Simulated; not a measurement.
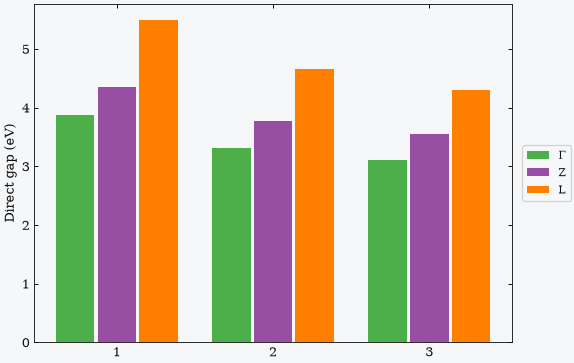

Direct gap at each named k point, by several methods on one cell of PtS2, space group R-3m, 3 atoms in the primitive cell, relaxed with r2SCAN+rVV10, then under −2.66 % epitaxial xy strain; a = 3.435 Å, c = 16.973 Å (hexagonal axes). All runs are without spin-orbit coupling and carry no moments. Points keep the names that they have in the unstrained cell. The names follow the standardised cell of this lattice; in reduced coordinates of the cell that was run, Z is (0.5, 0.5, 0.5) and L is (0.5, 0, 0). The cell is at 8 GPa in PBE. The smallest gap is indirect or lies off these points.

Which column is which method? They are PBE, HSE06 and r2SCAN.

Answer. 1 is HSE06; 2 is r2SCAN; 3 is PBE.

| method | program | Γ (eV) | Z (eV) | L (eV) |
| --- | --- | --- | --- | --- |
| PBE | unnamed code | 3.11 | 3.55 | 4.31 |
| r2SCAN | unnamed code | 3.31 | 3.78 | 4.66 |
| HSE06 | unnamed code | 3.88 | 4.35 | 5.50 |

Does HSE06 open these direct gaps by one amount over PBE?

Answer. The shifts are +0.77 eV at Γ, +0.80 eV at Z and +1.19 eV at L, and at points that aren't plotted +1.05 eV (F): over the named points that both runs hold, a spread of 0.42 eV on a mean of 0.95 eV, so one shift doesn't describe them.

Settings. PBE: built-in PAW set, 8×8×8 k mesh, 420 eV cutoff, Fermi-Dirac smearing of 0.02 eV. r2SCAN: built-in PAW set, 8×8×8 k mesh, 500 eV cutoff, fixed occupations. HSE06: built-in PAW set, 6×6×6 k mesh, 420 eV cutoff, fixed occupations.

Spin-orbit coupling is left out, which matters for Pt. The cell was built by a generator and needn't be a form met in nature. LDA, GGA and most meta-GGA functionals understate gaps. r2SCAN and HSE06: the PAW data sets were made with another functional. HSE06: the k mesh is thin for exact exchange. Over all k points computed the smallest gap is 0.96 eV in PBE, 1.14 eV in r2SCAN and 1.79 eV in HSE06. The names follow the standardised cell of this lattice; in reduced coordinates of the cell that was run, F is (0.5, 0, 0.5).

Wall times with 3 atoms in the input: PBE single point, 1.1 s; r2SCAN single point, 2.3 s; HSE06 single point, 56 s. They ran on 4 threads (processor not recorded). Launch command: `dft run input.yaml --threads 4 --pin off --max-ram 3686MiB --backend cpu --events-out ev --progress --plain --runs-dir out`. The times give a sense of scale, and aren't a controlled comparison. The program was a development build.
